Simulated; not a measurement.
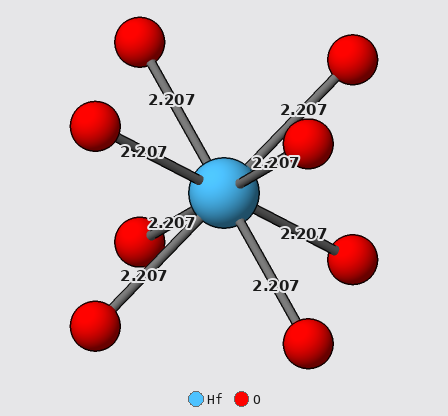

The surroundings of site Hf1 (at 0.000, 0.000, 0.000) in HfO$_{2}$ in space group Fm-3m, with bond lengths in Å.

Source of the atomic positions: the end point of a relaxation with DFT PBE, scalar-relativistic, plane waves, PAW.

```
Hf O
1.0
     5.09751    0.00000    0.00000
     0.00000    5.09751    0.00000
     0.00000    0.00000    5.09751
Hf O
4 8
Direct
  0.00000 0.00000 0.00000
  0.00000 0.50000 0.50000
  0.50000 0.00000 0.50000
  0.50000 0.50000 0.00000
  0.25000 0.25000 0.75000
  0.25000 0.75000 0.75000
  0.25000 0.75000 0.25000
  0.25000 0.25000 0.25000
  0.75000 0.25000 0.25000
  0.75000 0.75000 0.25000
  0.75000 0.75000 0.75000
  0.75000 0.25000 0.75000
```

Bond valence s = exp((R0 − d)/b), R0 fitted to published crystal structures with b = 0.37 Å; R0 in Å: Hf4+–O 1.921.

Question: Calculate the bond-valence sum of Hf1 from the bonds drawn.

Answer: 8 × 0.462 = 3.69 v.u., against a formal valence of 4: underbonded (bonds long for this ion) by 0.31.

Question: And over the whole structure?

Answer:
```tsv
site	x, y, z	formal valence	bond-valence sum	difference
Hf1	0.000, 0.000, 0.000	+4	3.74	-0.26
O1	0.250, 0.250, 0.750	−2	1.87	-0.13
```

These sums include all anions within 5 Å. The global instability index (root mean square of the differences over all atoms) is 0.19 v.u.: moderate strain, common in real structures. Cells relaxed with PBE tend to have slightly long bonds, which would lower such sums; a cell held at other lengths needn't follow.

The PBE cell relaxation behind this (3 atoms in its input) took 3.3 s on one thread of Arm Neoverse V1, with a peak memory of 0.31 GiB. The command was `dft run input.yaml --threads 1 --pin off --max-ram 2048MiB --backend cpu --events-out ev --progress --plain --runs-dir out`. The host was shared, and the program was a development build.
